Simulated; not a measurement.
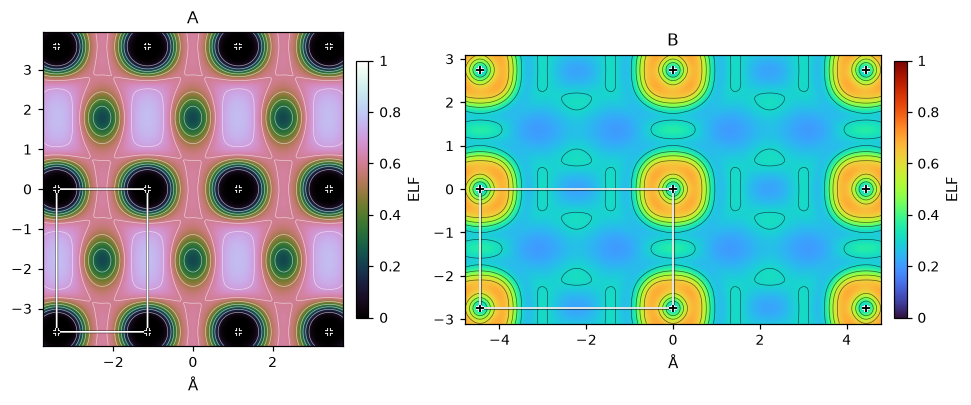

The electron localisation function of 2 systems, each on a plane through atoms (crosses mark nuclei in the plane).

Computed with an electronic-structure code, DFT, revPBE, plane waves (420 eV) with PAW, scalar-relativistic.

System 1: Ir, the (100) plane of the conventional cell. Space group P6/mmm; set up as Ir, omega (AlB2-type); a generated structure, not necessarily the stable one; changed on purpose from its base cell (volume × 1.04); computed pressure about −11 GPa in this cell; computed without spin polarisation.

```yaml
crystal:
  lattice:
    - [4.44972, 0.00000, 0.00000]
    - [-2.22486, 3.85357, 0.00000]
    - [0.00000, 0.00000, 2.74902]
  atoms:
    - { symbol: Ir, position: [0.00000, 0.00000, 0.00000] }
    - { symbol: Ir, position: [0.33333, 0.66667, 0.50000] }
    - { symbol: Ir, position: [0.66667, 0.33333, 0.50000] }
```

System 2: Be, the (010) plane of the conventional cell. Space group P6₃/mmc; set up as Be, beta-Sn type; a generated structure, not necessarily the stable one; a base cell at its own volume.

Match each panel to its system.

Answer. Panel A is system 2, Be: the plane holds Be. Be–Be (2.28 Å): the ELF peaks at about 0.60 between the atoms. Panel B is system 1, Ir: the plane holds Ir. Ir–Ir (2.75 Å): the ELF is about 0.35 at the midpoint.

Time and hardware: of two timed runs behind this (revPBE equation of state; inputs of 2 to 3 atoms), the shorter took 7.2 s of wall time and the longer 17 s, on 2 threads (processor not recorded). The program was a development build.
